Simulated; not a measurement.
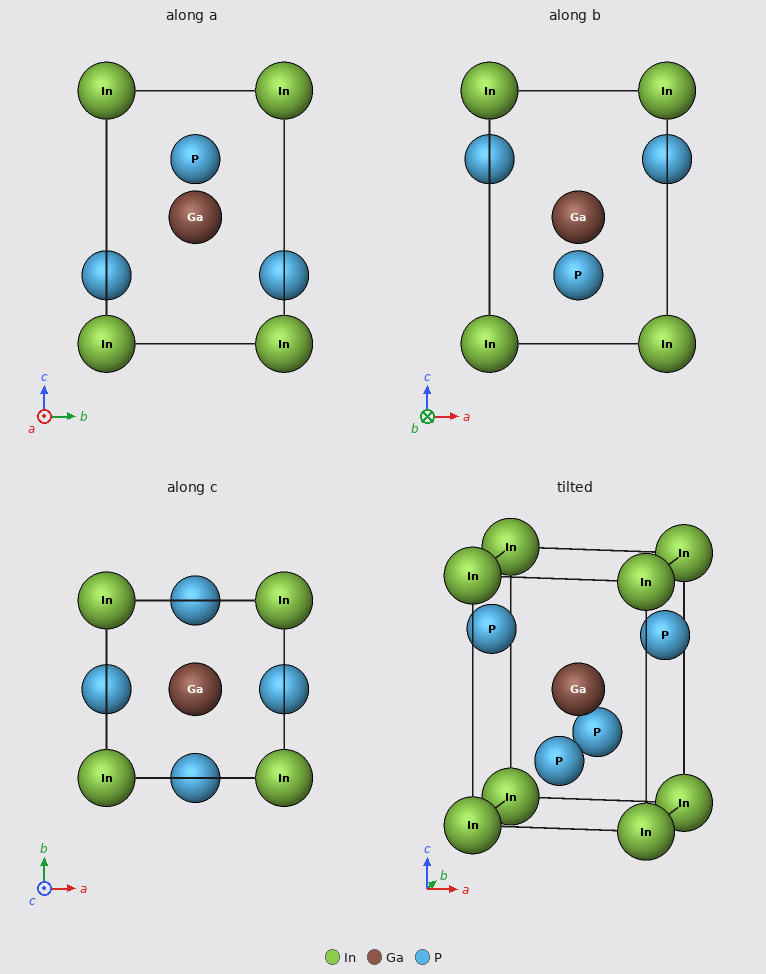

The figure gives a spheres-only picture of the atoms, viewed along the a axis, along the b axis, along the c axis and slightly off an axis. Lines trace the edges of the conventional unit cell.

Lattice parameters: a = 4.042 Å, b = 4.042 Å, c = 5.766 Å, α = 90.00°, β = 90.00°, γ = 90.00°. Put a along x and b in the xy plane.

**Reconstruct the structure as a POSCAR file, with free fractional coordinates to two decimals.**

```
In Ga P
1.0
     4.042    0.000    0.000
     0.000    4.042    0.000
     0.000    0.000    5.766
In Ga P
1 1 2
Direct
  0.00 0.00 0.00
  0.50 0.50 0.50
  0.00 0.50 0.73
  0.50 0.00 0.27
```

The initial geometry was a structure type filled with these elements by a generator (whether the compound takes this form wasn't checked). Earlier steps of the study may have refined or changed the cell and positions. An electronic-structure calculation with the program was run on it.

Cost: the run behind this (4 atoms in its input, 3 SCF iterations) took 23 s (wall time) on one thread of Arm Neoverse V2, with a peak memory of 0.37 GiB. The host was shared, so the time is rough. The program was a development build.
